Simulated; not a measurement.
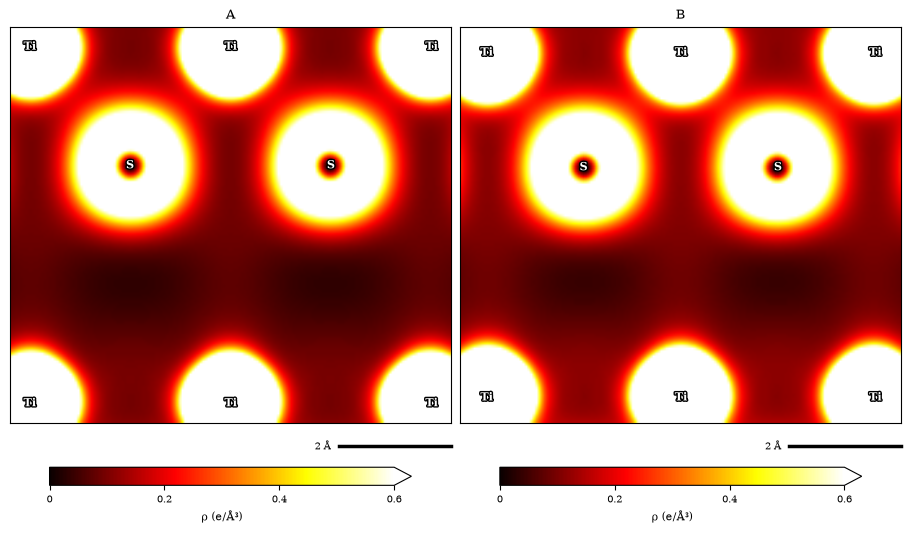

TiS. The valence charge density (pseudo) of two cells that differ in size, on the (110) plane of each (indices in the axes of the calculation cell), at one length scale and on one colour scale; one has 19.1 and the other 21.1 Å³ an atom.

The calculation used Kohn-Sham DFT of a periodic cell, PBE, built-in PAW.

Core electrons are frozen (PAW), and the valence fields are smoothed inside the atomic spheres.

The larger cell:

```
CELL_PARAMETERS angstrom
3.67943 0.00000 0.00000
-1.83972 3.18648 0.00000
0.00000 0.00000 3.59095
ATOMIC_POSITIONS crystal
Ti 0.00000 0.00000 0.00000
S 0.66667 0.33333 0.50000
```

The smaller cell: a = 3.560 Å, b = 3.560 Å, c = 3.474 Å, α = 90.00°, β = 90.00°, γ = 120.00°.

Which is the denser cell? Describe the effect of the change.

Answer. Panel B is the smaller cell, by 9 % in volume. From the larger cell to the smaller, the shortest Ti–S contact goes from 2.78 to 2.69 Å, and the density at its midpoint from 0.23 to 0.27 e/Å³; the pressure goes from −23 to −20 GPa.

Cost: of two timed runs behind this (PBE single point; inputs of 2 atoms), the shorter took 2.4 s of wall time and the longer 2.7 s, on one thread of Intel Xeon at 2.3 GHz. The hosts were shared with other jobs. The program was a development build.
